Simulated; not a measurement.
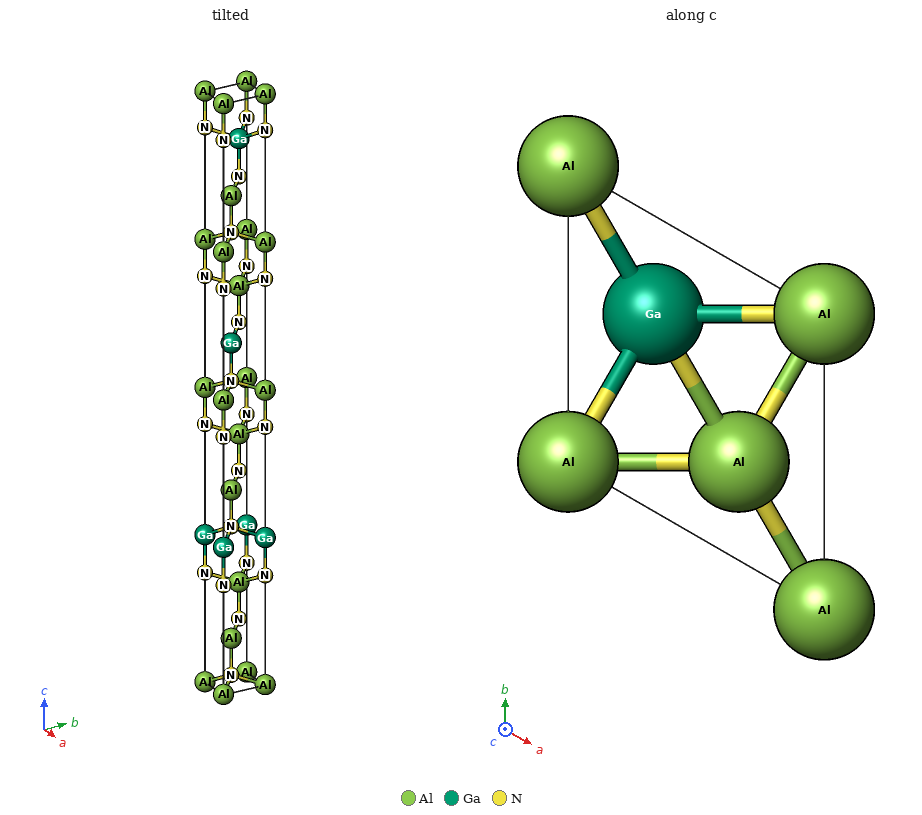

Ball-and-stick drawing of the structure, looking slightly off an axis and along the c axis. The lines enclose the conventional unit cell; boundary atoms appear with their images.

Al₃GaN₄, space group R3m (No. 160), a = 3.11 Å, b = 3.11 Å, c = 30.50 Å, α = 90.00°, β = 90.00°, γ = 120.00°.

Level of theory and settings: DFT, HSE06, plane waves, PAW, plane waves up to 420 eV, k-points about 0.39 Å⁻¹ apart, no spin polarisation.

Q: Is it conducting or gapped at this level?

A: An insulator at this level, with a gap of 4.17 eV, indirect; the smallest direct gap is 4.45 eV.

Q: Would the cell expand or shrink if it could?

A: The computed pressure is -0.5 GPa (stretched: it would shrink).

Provenance: a structure type filled with these elements by a generator (whether the compound takes this form wasn't checked). Earlier steps of the study, as a rule a relaxation of our own, may have changed the cell and positions, so they can lie some per cent off the listed ones. The program was used for an electronic-structure calculation on it.

Time and hardware: the HSE06 single point behind this (8 atoms in its input) took 2.7 min of wall time on 4 threads of Arm Neoverse V2, with a peak memory of 3.8 GiB. Command: `dft run input.yaml --threads 4 --pin off --max-ram 6451MiB --backend cpu --events-out ev --progress --plain --runs-dir out`. The host was shared with other jobs. The program was a development build.
